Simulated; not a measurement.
Run report: Cr3B7ClO13, field-gradient calculation (part 2 of 3)

The same run, continued: Cr3B7ClO13 (48 atoms in the cell); DFT, r2SCAN, plane-wave PAW, default files, scalar-relativistic, spin-polarised; cutoff 500 eV, 3×3×3 k-mesh, Fermi–Dirac smearing of 0.02 eV, collinear spins. It belongs to a series of runs on one base structure; here: functional r2SCAN at the relaxed positions.

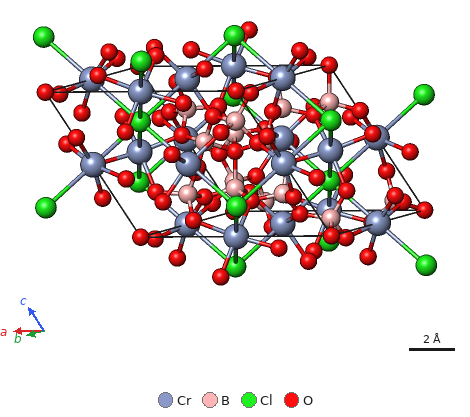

The structure (ball-and-stick view of the cell of the calculation, seen at an oblique angle; bonded neighbours outside the cell are drawn too).

### Output, continued
```
--- PAW observables at the nuclei: V_zz in 10²¹ V/m², potentials from the cell's mean, atoms counted from 1 ---
  atom   1  Cr V_zz =    -2.854324   η = 0.0000   by run symmetry: allowed   C_q = +10.3526 MHz
            electrostatic potential = -2857.321409 V   contact ρ = 76229.650650 e/Å³   contact ρ_s (e/Å³): all electrons -1.193429, valence +6.329324
  atom   2  Cr V_zz =    -2.854324   η = 0.0000   by run symmetry: allowed   C_q = +10.3526 MHz
            electrostatic potential = -2857.321409 V   contact ρ = 76229.650650 e/Å³   contact ρ_s (e/Å³): all electrons -1.193429, valence +6.329324
  atom   3  Cr V_zz =    -2.854324   η = 0.0000   by run symmetry: allowed   C_q = +10.3526 MHz
            electrostatic potential = -2857.321409 V   contact ρ = 76229.650650 e/Å³   contact ρ_s (e/Å³): all electrons -1.193429, valence +6.329324
  atom   4  Cr V_zz =    -2.854324   η = 0.0000   by run symmetry: allowed   C_q = +10.3526 MHz
            electrostatic potential = -2857.321409 V   contact ρ = 76229.650650 e/Å³   contact ρ_s (e/Å³): all electrons -1.193429, valence +6.329324
  atom   5  Cr V_zz =    -2.854324   η = 0.0000   by run symmetry: allowed   C_q = +10.3526 MHz
            electrostatic potential = -2857.321409 V   contact ρ = 76229.650650 e/Å³   contact ρ_s (e/Å³): all electrons -1.193429, valence +6.329324
  atom   6  Cr V_zz =    -2.854324   η = 0.0000   by run symmetry: allowed   C_q = +10.3526 MHz
            electrostatic potential = -2857.321409 V   contact ρ = 76229.650650 e/Å³   contact ρ_s (e/Å³): all electrons -1.193429, valence +6.329324
  atom   7  B  V_zz =    +1.342284   η = 0.0000   by run symmetry: allowed   C_q = +1.3174 MHz
            electrostatic potential = -321.660204 V   contact ρ = 484.137489 e/Å³   contact ρ_s (e/Å³): all electrons +0.052025, valence +0.054460
  atom   8  B  V_zz =    +1.342284   η = 0.0000   by run symmetry: allowed   C_q = +1.3174 MHz
            electrostatic potential = -321.660204 V   contact ρ = 484.137489 e/Å³   contact ρ_s (e/Å³): all electrons +0.052025, valence +0.054460
  atom   9  B  V_zz =    +1.342284   η = 0.0000   by run symmetry: allowed   C_q = +1.3174 MHz
            electrostatic potential = -321.660204 V   contact ρ = 484.137489 e/Å³   contact ρ_s (e/Å³): all electrons +0.052025, valence +0.054460
  atom  10  B  V_zz =    +1.342284   η = 0.0000   by run symmetry: allowed   C_q = +1.3174 MHz
            electrostatic potential = -321.660204 V   contact ρ = 484.137489 e/Å³   contact ρ_s (e/Å³): all electrons +0.052025, valence +0.054460
  atom  11  B  V_zz =    +1.342284   η = 0.0000   by run symmetry: allowed   C_q = +1.3174 MHz
            electrostatic potential = -321.660204 V   contact ρ = 484.137489 e/Å³   contact ρ_s (e/Å³): all electrons +0.052025, valence +0.054460
  atom  12  B  V_zz =    +1.342284   η = 0.0000   by run symmetry: allowed   C_q = +1.3174 MHz
            electrostatic potential = -321.660204 V   contact ρ = 484.137489 e/Å³   contact ρ_s (e/Å³): all electrons +0.052025, valence +0.054460
  atom  13  B  V_zz =    +1.342284   η = 0.0000   by run symmetry: allowed   C_q = +1.3174 MHz
            electrostatic potential = -321.660204 V   contact ρ = 484.137489 e/Å³   contact ρ_s (e/Å³): all electrons +0.052025, valence +0.054460
  atom  14  B  V_zz =    +1.342284   η = 0.0000   by run symmetry: allowed   C_q = +1.3174 MHz
            electrostatic potential = -321.660204 V   contact ρ = 484.137489 e/Å³   contact ρ_s (e/Å³): all electrons +0.052025, valence +0.054460
  atom  15  B  V_zz =    -0.109915   η = 0.0000   by run symmetry: allowed   C_q = -0.1079 MHz
            electrostatic potential = -321.925011 V   contact ρ = 484.016389 e/Å³   contact ρ_s (e/Å³): all electrons +0.065556, valence +0.069896
  atom  16  B  V_zz =    -0.109915   η = 0.0000   by run symmetry: allowed   C_q = -0.1079 MHz
            electrostatic potential = -321.925011 V   contact ρ = 484.016389 e/Å³   contact ρ_s (e/Å³): all electrons +0.065556, valence +0.069896
  atom  17  B  V_zz =    -0.109915   η = 0.0000   by run symmetry: allowed   C_q = -0.1079 MHz
            electrostatic potential = -321.925011 V   contact ρ = 484.016389 e/Å³   contact ρ_s (e/Å³): all electrons +0.065556, valence +0.069896
  atom  18  B  V_zz =    -0.109915   η = 0.0000   by run symmetry: allowed   C_q = -0.1079 MHz
            electrostatic potential = -321.925011 V   contact ρ = 484.016389 e/Å³   contact ρ_s (e/Å³): all electrons +0.065556, valence +0.069896
  atom  19  B  V_zz =    -0.109915   η = 0.0000   by run symmetry: allowed   C_q = -0.1079 MHz
            electrostatic potential = -321.925011 V   contact ρ = 484.016389 e/Å³   contact ρ_s (e/Å³): all electrons +0.065556, valence +0.069896
  atom  20  B  V_zz =    -0.109915   η = 0.0000   by run symmetry: allowed   C_q = -0.1079 MHz
            electrostatic potential = -321.925011 V   contact ρ = 484.016389 e/Å³   contact ρ_s (e/Å³): all electrons +0.065556, valence +0.069896
  atom  21  Cl V_zz =    +0.000000   η = 0.0000   by run symmetry: forbidden   C_q = -0.0000 MHz
            electrostatic potential = -1777.581248 V   contact ρ = 24061.103692 e/Å³   contact ρ_s (e/Å³): all electrons +2.530055, valence +2.410765
  atom  22  Cl V_zz =    +0.000000   η = 0.0000   by run symmetry: forbidden   C_q = -0.0000 MHz
            electrostatic potential = -1777.581248 V   contact ρ = 24061.103692 e/Å³   contact ρ_s (e/Å³): all electrons +2.530055, valence +2.410765
  atom  23  O  V_zz =   -10.034907   η = 0.5883   by run symmetry: allowed   C_q = +6.2068 MHz
            electrostatic potential = -621.950280 V   contact ρ = 2148.690808 e/Å³   contact ρ_s (e/Å³): all electrons -0.102528, valence -0.099563
  atom  24  O  V_zz =   -10.034907   η = 0.5883   by run symmetry: allowed   C_q = +6.2068 MHz
            electrostatic potential = -621.950280 V   contact ρ = 2148.690808 e/Å³   contact ρ_s (e/Å³): all electrons -0.102528, valence -0.099563
  atom  25  O  V_zz =   -10.034907   η = 0.5883   by run symmetry: allowed   C_q = +6.2068 MHz
            electrostatic potential = -621.950280 V   contact ρ = 2148.690808 e/Å³   contact ρ_s (e/Å³): all electrons -0.102528, valence -0.099563
  atom  26  O  V_zz =   -10.034907   η = 0.5883   by run symmetry: allowed   C_q = +6.2068 MHz
            electrostatic potential = -621.950280 V   contact ρ = 2148.690808 e/Å³   contact ρ_s (e/Å³): all electrons -0.102528, valence -0.099563
  atom  27  O  V_zz =   -10.034907   η = 0.5883   by run symmetry: allowed   C_q = +6.2068 MHz
            electrostatic potential = -621.950280 V   contact ρ = 2148.690808 e/Å³   contact ρ_s (e/Å³): all electrons -0.102528, valence -0.099563
  atom  28  O  V_zz =   -10.034907   η = 0.5883   by run symmetry: allowed   C_q = +6.2068 MHz
            electrostatic potential = -621.950280 V   contact ρ = 2148.690808 e/Å³   contact ρ_s (e/Å³): all electrons -0.102528, valence -0.099563
  atom  29  O  V_zz =   -10.034907   η = 0.5883   by run symmetry: allowed   C_q = +6.2068 MHz
            electrostatic potential = -621.950280 V   contact ρ = 2148.690808 e/Å³   contact ρ_s (e/Å³): all electrons -0.102528, valence -0.099563
  atom  30  O  V_zz =   -10.034907   η = 0.5883   by run symmetry: allowed   C_q = +6.2068 MHz
            electrostatic potential = -621.950280 V   contact ρ = 2148.690808 e/Å³   contact ρ_s (e/Å³): all electrons -0.102528, valence -0.099563
  atom  31  O  V_zz =   -10.034907   η = 0.5883   by run symmetry: allowed   C_q = +6.2068 MHz
            electrostatic potential = -621.950280 V   contact ρ = 2148.690808 e/Å³   contact ρ_s (e/Å³): all electrons -0.102528, valence -0.099563
  atom  32  O  V_zz =   -10.034907   η = 0.5883   by run symmetry: allowed   C_q = +6.2068 MHz
            electrostatic potential = -621.950280 V   contact ρ = 2148.690808 e/Å³   contact ρ_s (e/Å³): all electrons -0.102528, valence -0.099563
  atom  33  O  V_zz =   -10.034907   η = 0.5883   by run symmetry: allowed   C_q = +6.2068 MHz
            electrostatic potential = -621.950280 V   contact ρ = 2148.690808 e/Å³   contact ρ_s (e/Å³): all electrons -0.102528, valence -0.099563
  atom  34  O  V_zz =   -10.034907   η = 0.5883   by run symmetry: allowed   C_q = +6.2068 MHz
            electrostatic potential = -621.950280 V   contact ρ = 2148.690808 e/Å³   contact ρ_s (e/Å³): all electrons -0.102528, valence -0.099563
  atom  35  O  V_zz =   -10.034907   η = 0.5883   by run symmetry: allowed   C_q = +6.2068 MHz
            electrostatic potential = -621.950280 V   contact ρ = 2148.690808 e/Å³   contact ρ_s (e/Å³): all electrons -0.102528, valence -0.099563
  atom  36  O  V_zz =   -10.034907   η = 0.5883   by run symmetry: allowed   C_q = +6.2068 MHz
            electrostatic potential = -621.950280 V   contact ρ = 2148.690808 e/Å³   contact ρ_s (e/Å³): all electrons -0.102528, valence -0.099563
  atom  37  O  V_zz =   -10.034907   η = 0.5883   by run symmetry: allowed   C_q = +6.2068 MHz
            electrostatic potential = -621.950280 V   contact ρ = 2148.690808 e/Å³   contact ρ_s (e/Å³): all electrons -0.102528, valence -0.099563
  atom  38  O  V_zz =   -10.034907   η = 0.5883   by run symmetry: allowed   C_q = +6.2068 MHz
            electrostatic potential = -621.950280 V   contact ρ = 2148.690808 e/Å³   contact ρ_s (e/Å³): all electrons -0.102528, valence -0.099563
  atom  39  O  V_zz =   -10.034907   η = 0.5883   by run symmetry: allowed   C_q = +6.2068 MHz
            electrostatic potential = -621.950280 V   contact ρ = 2148.690808 e/Å³   contact ρ_s (e/Å³): all electrons -0.102528, valence -0.099563
  atom  40  O  V_zz =   -10.034907   η = 0.5883   by run symmetry: allowed   C_q = +6.2068 MHz
            electrostatic potential = -621.950280 V   contact ρ = 2148.690808 e/Å³   contact ρ_s (e/Å³): all electrons -0.102528, valence -0.099563
  atom  41  O  V_zz =   -10.034907   η = 0.5883   by run symmetry: allowed   C_q = +6.2068 MHz
            electrostatic potential = -621.950280 V   contact ρ = 2148.690808 e/Å³   contact ρ_s (e/Å³): all electrons -0.102528, valence -0.099563
  atom  42  O  V_zz =   -10.034907   η = 0.5883   by run symmetry: allowed   C_q = +6.2068 MHz
            electrostatic potential = -621.950280 V   contact ρ = 2148.690808 e/Å³   contact ρ_s (e/Å³): all electrons -0.102528, valence -0.099563
  atom  43  O  V_zz =   -10.034907   η = 0.5883   by run symmetry: allowed   C_q = +6.2068 MHz
            electrostatic potential = -621.950280 V   contact ρ = 2148.690808 e/Å³   contact ρ_s (e/Å³): all electrons -0.102528, valence -0.099563
  atom  44  O  V_zz =   -10.034907   η = 0.5883   by run symmetry: allowed   C_q = +6.2068 MHz
            electrostatic potential = -621.950280 V   contact ρ = 2148.690808 e/Å³   contact ρ_s (e/Å³): all electrons -0.102528, valence -0.099563
  atom  45  O  V_zz =   -10.034907   η = 0.5883   by run symmetry: allowed   C_q = +6.2068 MHz
            electrostatic potential = -621.950280 V   contact ρ = 2148.690808 e/Å³   contact ρ_s (e/Å³): all electrons -0.102528, valence -0.099563
  atom  46  O  V_zz =   -10.034907   η = 0.5883   by run symmetry: allowed   C_q = +6.2068 MHz
            electrostatic potential = -621.950280 V   contact ρ = 2148.690808 e/Å³   contact ρ_s (e/Å³): all electrons -0.102528, valence -0.099563
  atom  47  O  V_zz =    +0.000000   η = 0.0000   by run symmetry: forbidden   C_q = -0.0000 MHz
            electrostatic potential = -620.920705 V   contact ρ = 2150.983484 e/Å³   contact ρ_s (e/Å³): all electrons +0.131728, valence +0.131578
  atom  48  O  V_zz =    -0.000000   η = 0.0000   by run symmetry: forbidden   C_q = +0.0000 MHz
            electrostatic potential = -620.920705 V   contact ρ = 2150.983484 e/Å³   contact ρ_s (e/Å³): all electrons +0.131728, valence +0.131578
--- Band table (eV; the first three rows and the last of 8) ---
  k-point 0 ↑: bands = ["-66.6234", "-66.6233", "-66.6233", "-66.6233", "-66.6233", "-66.6233", "-36.8853", "-36.8853", "-36.8853", "-36.8846", "-36.8846", "-36.8846", "-36.8844", "-36.8844", "-36.8844", "-36.8837", "-36.8837", "-36.8837", "-36.7821", "-36.7811", "-36.7811", "-36.7811", "-36.7807", "-36.7807", "-16.2712", "-15.4075", "-15.1918", "-15.1918", "-15.1918", "-14.6131", "-14.6131", "-14.2476", "-14.2476", "-14.2476", "-13.6244", "-13.6244", "-13.6244", "-13.5688", "-13.1023", "-13.1023",
      "-12.9975", "-12.9854", "-12.9854", "-12.9854", "-12.9789", "-12.9789", "-12.9789", "-12.8160", "-12.8160", "-12.8160", "-6.7378", "-6.7163", "-3.0490", "-3.0490", "-3.0490", "-2.7887", "-2.1897", "-2.1897", "-2.1008", "-2.1008", "-2.1008", "-1.5459", "-1.5459", "-1.5459", "-0.7009", "-0.7009", "-0.7009", "-0.6613", "-0.2108", "-0.2108", "-0.2108", "-0.1310", "-0.1310", "-0.1310", "0.0691", "0.0691", "0.5021", "0.5021", "0.5021", "0.6308",
      "0.6308", "0.6308", "0.6561", "0.7157", "0.8479", "0.8479", "2.0865", "2.0865", "2.0865", "2.2048", "2.2048", "2.2048", "2.2677", "2.2677", "2.7240", "2.7240", "2.7240", "3.0807", "3.0807", "3.0807", "3.0914", "3.0948", "3.0948", "3.0948", "3.6794", "3.6794", "3.6794", "3.7177", "3.9171", "3.9171", "3.9939", "3.9939", "3.9939", "4.1761", "4.1761", "4.1761", "4.2510", "4.2510", "4.2510", "4.5403",
      "4.5403", "4.5403", "4.9625", "4.9625", "4.9625", "5.0641", "5.0641", "5.0641", "5.3404", "5.3404", "5.3788", "5.3788", "5.3788", "5.6698", "5.6698", "5.6698", "7.1662", "7.3081", "7.3081", "7.3212", "7.3212", "7.3212", "8.0739", "8.0739", "8.0739", "8.1179", "8.1179", "8.1179", "8.1454", "8.1454", "8.1454", "8.1931", "8.1931", "8.1931", "8.2008", "8.2569", "8.2569", "9.1857", "9.1857", "9.1857",
      "10.7218", "10.7560", "10.7560", "11.1857", "11.1857", "11.1857", "13.2237", "14.3068", "15.0261", "15.0261", "15.3395", "15.3395", "15.3395", "15.8973", "15.9616", "15.9616", "16.3193", "16.3193", "16.3193", "16.7193", "16.8005", "16.8005", "16.8005", "17.0869", "17.0869", "17.0869", "17.2062", "17.2062", "17.2062", "17.9596", "17.9596", "17.9596", "18.2259", "18.2259", "18.2259", "18.3774", "18.3774", "18.3774", "18.8780", "19.2657",
      "19.2657", "19.2657", "19.3041", "19.3041", "19.7288", "19.7288", "19.7765", "19.7765"]
  k-point 1 ↑: bands = ["-66.6234", "-66.6233", "-66.6233", "-66.6233", "-66.6233", "-66.6233", "-36.8852", "-36.8851", "-36.8851", "-36.8848", "-36.8847", "-36.8847", "-36.8843", "-36.8843", "-36.8842", "-36.8839", "-36.8839", "-36.8839", "-36.7819", "-36.7814", "-36.7810", "-36.7810", "-36.7808", "-36.7808", "-16.1408", "-15.7888", "-15.1110", "-15.1110", "-14.8716", "-14.8716", "-14.8205", "-14.4379", "-13.9375", "-13.9375", "-13.6626", "-13.6626", "-13.5473", "-13.5091", "-13.1263", "-13.1263",
      "-13.0705", "-13.0705", "-13.0386", "-13.0128", "-12.9308", "-12.9308", "-12.9297", "-12.8622", "-12.8593", "-12.8593", "-6.7313", "-6.7202", "-2.9705", "-2.8479", "-2.8479", "-2.8272", "-2.4291", "-2.4291", "-2.0033", "-1.8133", "-1.8133", "-1.5406", "-1.5406", "-1.4711", "-1.2946", "-0.8987", "-0.8987", "-0.7373", "-0.6717", "-0.6717", "-0.0808", "-0.0808", "-0.0767", "-0.0270", "0.1764", "0.1764", "0.4618", "0.4618", "0.4828", "0.4952",
      "0.6555", "0.6555", "0.8427", "0.8940", "1.2676", "1.2676", "1.7275", "1.7275", "2.1347", "2.1347", "2.2533", "2.3724", "2.3724", "2.4260", "2.6380", "2.8346", "2.8346", "2.9656", "2.9781", "3.1143", "3.1143", "3.2940", "3.2940", "3.3629", "3.4657", "3.5225", "3.5225", "3.5903", "3.9534", "3.9534", "4.0188", "4.0188", "4.1119", "4.1728", "4.2506", "4.2506", "4.4039", "4.4039", "4.4685", "4.4685",
      "4.4834", "4.4992", "4.7456", "4.7456", "4.9129", "4.9891", "5.1306", "5.1306", "5.2737", "5.2737", "5.3121", "5.4216", "5.4345", "5.4345", "5.5670", "5.5670", "7.2408", "7.3153", "7.3203", "7.3203", "7.3280", "7.3280", "8.0487", "8.0790", "8.0790", "8.0924", "8.1015", "8.1015", "8.1421", "8.1429", "8.1429", "8.1512", "8.1660", "8.1660", "8.4713", "8.4969", "8.4969", "8.9544", "8.9568", "8.9568",
      "10.8520", "10.8737", "10.8737", "11.0794", "11.0885", "11.0885", "13.6802", "14.2598", "15.1995", "15.1995", "15.4278", "15.4278", "15.5114", "15.9708", "15.9860", "15.9860", "16.0947", "16.3664", "16.3733", "16.5431", "16.5431", "16.7254", "16.7254", "16.9009", "17.0357", "17.0357", "17.0747", "17.0747", "17.2498", "17.5090", "17.5090", "17.7163", "18.1873", "18.1873", "18.5155", "18.6154", "18.8001", "18.8001", "18.8725", "18.8725",
      "19.0807", "19.1624", "19.2247", "19.2247", "19.3467", "19.3467", "19.6131", "19.6131"]
```

The run behind this (48 atoms in its input) took 49 s of wall time on 4 threads of Intel Xeon 6975P-C (Granite Rapids). Launch command: `dft run input.yaml --threads 4 --pin off --max-ram 8192MiB --backend cpu --events-out ev --progress --plain --runs-dir out`. The host was shared, so the time is rough. The program was a development build.
